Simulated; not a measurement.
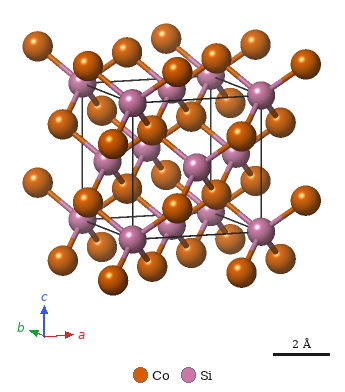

Starting structure of crystalline CoSi (a generated structure, set up in F-43m) (coarse preliminary run). The picture is a ball-and-stick view of the conventional cell (4 times the calculation's cell), seen slightly off an axis. Lengths and directions refer to the drawn axes.

The calculation used an electronic-structure code, DFT PBE, scalar-relativistic, plane waves, PAW.

Input
```yaml
crystal:
  lattice:
    - [0.0, 2.4927741, 2.4927741]
    - [2.4927741, 0.0, 2.4927741]
    - [2.4927741, 2.4927741, 0.0]
  atoms:
    - { symbol: Co, position: [0.25, 0.25, 0.25], spin: 3.0 }
    - { symbol: Si, position: [0.0, 0.0, 0.0] }
basis:
  ecutwfc: 420
kpoints:
  mp_grid: { grid: [6, 6, 6] }
hamiltonian:
  xc: pbe
scf:
  occupations: { method: gaussian, width: 0.1 }
  lower_state_search: "off"
output:
  forces: true
  stress: true
  eigenvalues: true
  populations: true
magnetization:
  spin_polarized: true
relax:
  adjacent_minimum: "off"
  f_tol: 0.04
  max_steps: 70
  cell: { stress_tol: 0.4 }
```

Run as
```bash
dft run input.yaml --threads 1 --pin off --max-ram 2560MiB --backend cpu --events-out ev --progress --plain --runs-dir out
```

Question: What does the optimiser find from here?

Answer: The energy falls by 43.6 meV per cell of the calculation in 2 accepted moves (3 points after the start). All forces vanish by symmetry, so only the cell relaxes. The pressure goes from 7.55 to 0.33 GPa. At 1 point the geometry stayed and the basis and grid were re-selected for the new cell (energy shift of 1.3 meV per cell of the calculation at most each time). No atom moves by more than 0.005 Å relative to the cell. The drawn cell changes as follows: a = b = c 4.986 → 5.083 Å (+2.0 %); the volume changes by +6.0 %. Among the contacts that change: Co1–Si2 2.159 → 2.201 Å. The space group stays F-43m (No. 216). The program noted that the starting moments weren't kept.

History of the run:

```
step  E − E(0), meV/atom  pressure, GPa  volume, Å³/atom                      note
   0                0.00           7.55           15.490                          
   1              -17.39           3.06           16.029                          
   2              -21.14           0.24           16.417                          
   3              -21.78           0.33           16.417  same geometry, new basis
```

Final geometry:

```
Co Si
1.0
     0.00000    2.54154    2.54154
     2.54154    0.00000    2.54154
     2.54154    2.54154    0.00000
Co Si
1 1
Direct
  0.25000 0.25000 0.25000
  0.00000 0.00000 0.00000
```

The end point in the same view:

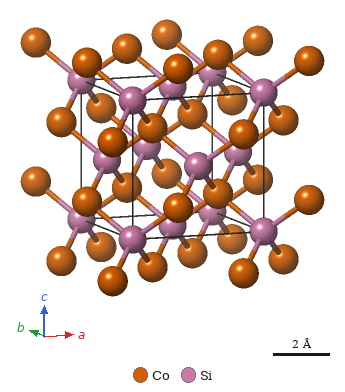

Run time: the PBE cell relaxation behind this (2 atoms in its input) took 9.9 s on one thread of Arm Neoverse V1, with a peak memory of 0.29 GiB. The host was shared, so the time is rough. The program was a development build.
